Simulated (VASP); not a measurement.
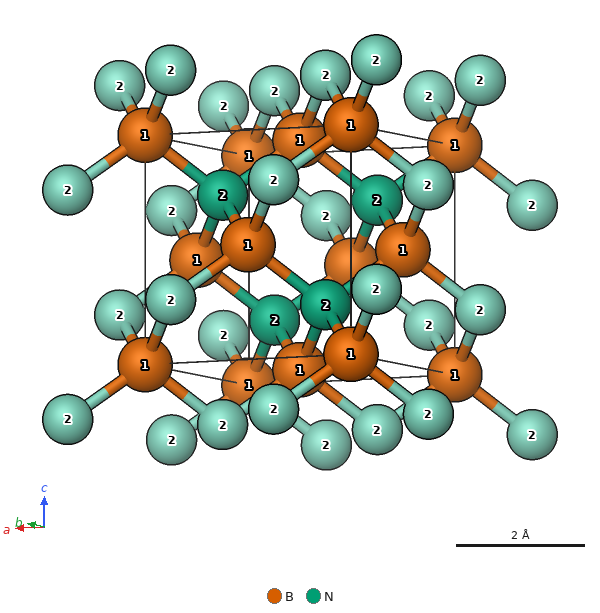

The input geometry (ball-and-stick view of the cell 4 times as large as that of the calculation, set on its symmetry axes, seen at an oblique angle; neighbours outside the cell are drawn fainter; atoms are numbered from 1 in the order of the input). Near neighbours in the crystal (not all of them lie inside the picture): B has 4 N at 1.57 Å; N has 4 B at 1.57 Å.

## BN: geometry relaxation

- system: BN (F-43m, 2 atoms in the cell)
- method: DFT, plane waves, PAW, settings varied from a LDA run (VASP 6.6.1)

The structure was built on a prototype by a generator. Some settings of this run were made unusual or wrong on purpose. The geometry comes from this level: PBE.

### OSZICAR
```
N       E                     dE             d eps       ncg     rms          rms(c)
DAV:   1     0.895835583689E+01    0.89584E+01   -0.53922E+03  1050   0.802E+02
DAV:   2    -0.200396807005E+02   -0.28998E+02   -0.28168E+02  1273   0.157E+02
DAV:   3    -0.205155408507E+02   -0.47586E+00   -0.47496E+00  1237   0.169E+01
DAV:   4    -0.205160945210E+02   -0.55367E-03   -0.55366E-03  1103   0.708E-01
DAV:   5    -0.205160950612E+02   -0.54025E-06   -0.54020E-06  1193   0.212E-02    0.645E+00
DAV:   6    -0.195371158970E+02    0.97898E+00   -0.32634E+00  1034   0.102E+01    0.304E+00
DAV:   7    -0.194318756017E+02    0.10524E+00   -0.80851E-02  1169   0.239E+00    0.175E+00
DAV:   8    -0.194004633563E+02    0.31412E-01   -0.43855E-02  1148   0.142E+00    0.172E-01
DAV:   9    -0.194003099479E+02    0.15341E-03   -0.94663E-04  1139   0.264E-01    0.808E-02
DAV:  10    -0.194002931706E+02    0.16777E-04   -0.48959E-05  1151   0.639E-02    0.142E-02
DAV:  11    -0.194002936660E+02   -0.49544E-06   -0.12900E-06  1136   0.812E-03    0.642E-03
DAV:  12    -0.194002936229E+02    0.43115E-07   -0.39117E-07   918   0.362E-03
   1 F= -.19400294E+02 E0= -.19400294E+02  d E =-.194003E+02
       N       E                     dE             d eps       ncg     rms          rms(c)
DAV:   1    -0.194848730365E+02   -0.84579E-01   -0.25624E+00  1094   0.138E+01    0.211E+00
DAV:   2    -0.194038949764E+02    0.80978E-01   -0.30712E-01  1088   0.343E+00    0.583E-01
DAV:   3    -0.193992097440E+02    0.46852E-02   -0.94369E-03  1127   0.830E-01    0.230E-01
DAV:   4    -0.193977674099E+02    0.14423E-02   -0.13509E-03  1130   0.262E-01    0.738E-02
DAV:   5    -0.193977336680E+02    0.33742E-04   -0.60430E-05  1166   0.558E-02    0.428E-02
DAV:   6    -0.193977314422E+02    0.22259E-05   -0.28011E-06  1127   0.141E-02    0.242E-03
DAV:   7    -0.193977313660E+02    0.76145E-07   -0.11308E-07   664   0.228E-03
   2 F= -.19397731E+02 E0= -.19397731E+02  d E =0.256226E-02
       N       E                     dE             d eps       ncg     rms          rms(c)
DAV:   1    -0.194405755069E+02   -0.42844E-01   -0.66070E-01  1097   0.688E+00    0.108E+00
DAV:   2    -0.194190890717E+02    0.21486E-01   -0.86841E-02  1088   0.179E+00    0.286E-01
DAV:   3    -0.194179499844E+02    0.11391E-02   -0.21856E-03  1121   0.410E-01    0.114E-01
DAV:   4    -0.194175618966E+02    0.38809E-03   -0.36770E-04  1142   0.134E-01    0.347E-02
DAV:   5    -0.194175536484E+02    0.82482E-05   -0.15485E-05  1139   0.278E-02    0.207E-02
DAV:   6    -0.194175529832E+02    0.66520E-06   -0.72349E-07  1127   0.721E-03    0.969E-04
DAV:   7    -0.194175529541E+02    0.29071E-07   -0.32950E-08   538   0.120E-03
   3 F= -.19417553E+02 E0= -.19417553E+02  d E =-.172593E-01
```

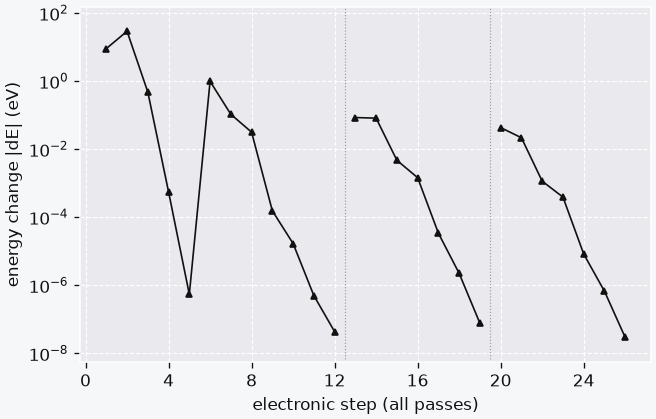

Convergence of the self-consistent field: energy change |dE| against the electronic step. Each stretch between dotted lines is the SCF of one geometry step of a relaxation. The 3 ionic steps take 7 to 12 electronic steps each. The density is held fixed in the first few steps, and dE rises again when its update begins.

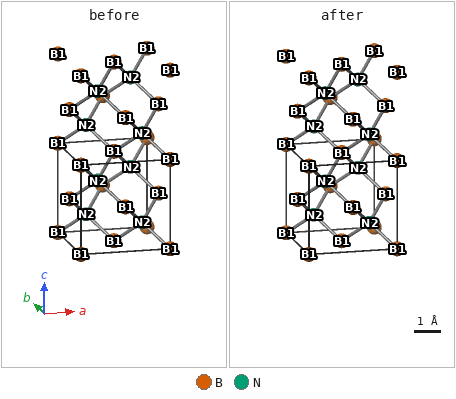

Before (left) and after (right) the relaxation, at one scale (ball-and-stick view of the cell 4 times as large as that of the calculation, set on its symmetry axes, repeated 1 × 1 × 2, seen slightly off an axis). The atoms keep their places relative to the cell (all moves are under 0.005 Å). Cell: a = b = c 3.625 → 3.583 Å (−1.2 %). Volume −3.4 %. Among the contacts that change: B1–N2 1.569 → 1.551 Å. The space group stays F-43m (No. 216). (Atoms are counted from 1 in the order of the input.)

### Parts of OUTCAR
```
k-points           NKPTS =     47   k-points in BZ     NKDIM =     47   number of bands    NBANDS=     11

   NELECT =       8.0000    total number of electrons

   dimension x,y,z NGX =    20 NGY =   20 NGZ =   20
   dimension x,y,z NGXF=    40 NGYF=   40 NGZF=   40

  energy-cutoff  :      600.00
  volume of cell :       11.50
      direct lattice vectors                 reciprocal lattice vectors
    -0.000000000  1.791419503  1.791419503    -0.279108271  0.279108271  0.279108271
     1.791419503  0.000000000  1.791419503     0.279108271 -0.279108271  0.279108271
     1.791419503  1.791419503 -0.000000000     0.279108271  0.279108271 -0.279108271

 k-points in reciprocal lattice and weights: KPOINTS created by Atomic Simulation Env
   0.00000000  0.00000000  0.00000000       0.001
   0.10000000  0.00000000  0.00000000       0.008
   0.20000000  0.00000000  0.00000000       0.008
   0.30000000  0.00000000  0.00000000       0.008
   0.40000000  0.00000000  0.00000000       0.008
   0.50000000  0.00000000  0.00000000       0.004
   0.10000000  0.10000000  0.00000000       0.006
   0.20000000  0.10000000  0.00000000       0.024
   0.30000000  0.10000000  0.00000000       0.024
   0.40000000  0.10000000  0.00000000       0.024
   0.50000000  0.10000000  0.00000000       0.024
  -0.40000000  0.10000000  0.00000000       0.024
  -0.30000000  0.10000000  0.00000000       0.024
  -0.20000000  0.10000000  0.00000000       0.024
  -0.10000000  0.10000000  0.00000000       0.012
   0.20000000  0.20000000  0.00000000       0.006
   0.30000000  0.20000000  0.00000000       0.024
   0.40000000  0.20000000  0.00000000       0.024
   0.50000000  0.20000000  0.00000000       0.024
  -0.40000000  0.20000000  0.00000000       0.024
  -0.30000000  0.20000000  0.00000000       0.024
  -0.20000000  0.20000000  0.00000000       0.012
   0.30000000  0.30000000  0.00000000       0.006
   0.40000000  0.30000000  0.00000000       0.024
   0.50000000  0.30000000  0.00000000       0.024
  -0.40000000  0.30000000  0.00000000       0.024
  -0.30000000  0.30000000  0.00000000       0.012
   0.40000000  0.40000000  0.00000000       0.006
   0.50000000  0.40000000  0.00000000       0.024
  -0.40000000  0.40000000  0.00000000       0.012
   0.50000000  0.50000000  0.00000000       0.003
   0.30000000  0.20000000  0.10000000       0.024
   0.40000000  0.20000000  0.10000000       0.048
   0.50000000  0.20000000  0.10000000       0.048
  -0.40000000  0.20000000  0.10000000       0.024
   0.40000000  0.30000000  0.10000000       0.024
   0.50000000  0.30000000  0.10000000       0.048
  -0.40000000  0.30000000  0.10000000       0.048
  -0.30000000  0.30000000  0.10000000       0.048
  -0.20000000  0.30000000  0.10000000       0.024
   0.50000000  0.40000000  0.10000000       0.024
  -0.40000000  0.40000000  0.10000000       0.048
  -0.30000000  0.40000000  0.10000000       0.024
  -0.40000000  0.50000000  0.10000000       0.012
  -0.40000000  0.40000000  0.20000000       0.024
  -0.30000000  0.40000000  0.20000000       0.024
  -0.30000000  0.50000000  0.20000000       0.012

 E-fermi :   8.1271

 k-point     1 :       0.0000    0.0000    0.0000
  band No.  band energies     occupation
      1     -12.6487      2.00000
      2       7.7270      2.00000
      3       7.7270      2.00000
      4       7.7270      2.00000
      5      16.5369      0.00000
      6      16.5369      0.00000
      7      16.5369      0.00000
      8      18.6062      0.00000
      9      32.7267      0.00000
     10      35.8458      0.00000
     11      35.8458      0.00000

 k-point     2 :       0.1000    0.0000    0.0000
  band No.  band energies     occupation
      1     -12.3995      2.00000
      2       6.4437      2.00000
      3       7.4636      2.00000
      4       7.4636      2.00000
      5      16.8904      0.00000
      6      16.9329      0.00000
      7      16.9329      0.00000
      8      19.3301      0.00000
      9      32.2813      0.00000
     10      33.0579      0.00000
     11      33.0579      0.00000

 k-point     3 :       0.2000    0.0000    0.0000
  band No.  band energies     occupation
      1     -11.6648      2.00000
      2       3.6876      2.00000
      3       6.8735      2.00000
      4       6.8735      2.00000
      5      17.4001      0.00000
      6      17.7468      0.00000
      7      17.7468      0.00000
      8      20.8636      0.00000
      9      31.4525      0.00000
     10      31.5494      0.00000
     11      31.5494      0.00000

 k-point     4 :       0.3000    0.0000    0.0000
  band No.  band energies     occupation
      1     -10.4972      2.00000
      2       0.6699      2.00000
      3       6.2790      2.00000
      4       6.2790      2.00000
      5      17.8548      0.00000
      6      18.3160      0.00000
      7      18.3160      0.00000
      8      22.1192      0.00000
      9      31.0047      0.00000
     10      31.8123      0.00000
     11      31.8123      0.00000

 k-point     5 :       0.4000    0.0000    0.0000
  band No.  band energies     occupation
      1      -9.0855      2.00000
      2      -1.9634      2.00000
      3       5.8709      2.00000
      4       5.8709      2.00000
      5      18.1767      0.00000
      6      18.4511      0.00000
      7      18.4511      0.00000
      8      22.8031      0.00000
      9      31.0571      0.00000
     10      33.5153      0.00000
     11      33.5153      0.00000

 [... the levels of 41 k-points are left out ...]

 k-point    47 :      -0.3000    0.5000    0.2000
  band No.  band energies     occupation
      1      -6.5065      2.00000
      2      -0.2843      2.00000
      3       0.9477      2.00000
      4       1.1116      2.00000
      5      16.4597      0.00000
      6      20.8466      0.00000
      7      22.0792      0.00000
      8      23.9724      0.00000
      9      27.2529      0.00000
     10      33.6114      0.00000
     11      37.6908      0.00000

  Total       -0.0068354     -0.0068354     -0.0068354     -0.0000000     -0.0000000     -0.0000000
  in kB       -0.9524713     -0.9524713     -0.9524713     -0.0000000     -0.0000000     -0.0000000
  external PRESSURE =      -0.9524713 kB  Pullay stress =       0.0000000 kB

 POSITION                                       TOTAL-FORCE (eV/Angst)
 -----------------------------------------------------------------------------------
      0.00000      0.00000      0.00000        -0.000000     -0.000000     -0.000000
      0.89571      0.89571      0.89571         0.000000      0.000000      0.000000
 -----------------------------------------------------------------------------------
    total drift:                               -0.000000     -0.000000     -0.000000

  FREE ENERGIE OF THE ION-ELECTRON SYSTEM (eV)
  ---------------------------------------------------
  free  energy   TOTEN  =       -19.4175529541 eV

  energy  without entropy=      -19.4175529541  energy(sigma->0) =      -19.41755295
```

### CONTCAR
```
B  N
   1.00000000000000
    -0.0000000000000000    1.7914195027857265    1.7914195027857265
     1.7914195027857265    0.0000000000000000    1.7914195027857265
     1.7914195027857265    1.7914195027857265   -0.0000000000000000
  B               N
     1     1
Direct
     0.0000000000000000    0.0000000000000000    0.0000000000000000
     0.2500000000000000    0.2500000000000000    0.2500000000000000

  0.00000000E+00  0.00000000E+00  0.00000000E+00
  0.00000000E+00  0.00000000E+00  0.00000000E+00
```

This output came from the following input.

### INCAR
```
ENCUT = 600.000000
SIGMA = 0.020000
EDIFF = 1.00e-07
EDIFFG = -5.00e-03
GGA = CA
PREC = Accurate
IBRION = 2
ISIF = 3
ISMEAR = -1
NBANDS = 11
LASPH = .TRUE.
LCHARG = .FALSE.
LWAVE = .FALSE.
LREAL = .FALSE.
NELM = 58
NSW = 30
LDAU = .TRUE.
LDAUTYPE = 2
LDAUL = 2 2 2
LDAUU = 4 4 4
```

### KPOINTS
```
KPOINTS created by Atomic Simulation Environment
0
Gamma
10 10 10
0 0 0
```

### POSCAR
```
B  N
 1.0000000000000000
    -0.0000000000000000    1.8122639363159465    1.8122639363159465
     1.8122639363159465    0.0000000000000000    1.8122639363159465
     1.8122639363159465    1.8122639363159465    0.0000000000000000
 B   N
   1   1
Cartesian
  0.0000000000000000 -0.0000000000000000 -0.0000000000000000
  0.9061319681579733  0.9061319681579733  0.9061319681579733
```

Command:
```bash
mpirun -np 1 vasp_std
```

### What the run reported

| quantity | value |
| --- | --- |
| outcome | converged |
| space group (tolerance 0.01 Å) | F-43m (216) |
| electrons treated | 8 |
| free energy | −19.4176 eV |
| Fermi energy | 8.127 eV |
| pressure | −0.10 GPa |
| final volume | 11.50 Å³ |
| largest force (length of the vector) at the end | under 0.001 eV/Å |
| final cell | a = 2.533 Å, b = 2.533 Å, c = 2.533 Å, α = 60.00°, β = 60.00°, γ = 60.00° |
| hardware | 1 CPU thread, shared host |
| wall time | 14 s |
| peak memory | 0.12 GiB |

### Diagnosis

Some settings of this run were drawn to be unusual or wrong (NELM = 58; NSW = 30; LDAU = .TRUE.; LDAUTYPE = 2; LDAUL = 2 2 2; LDAUU = 4 4 4). It converged; results that depend on the unusual settings are not reference values.

Hardware used: one MPI rank of Intel Xeon Platinum 8488C. The machine was shared with other jobs.
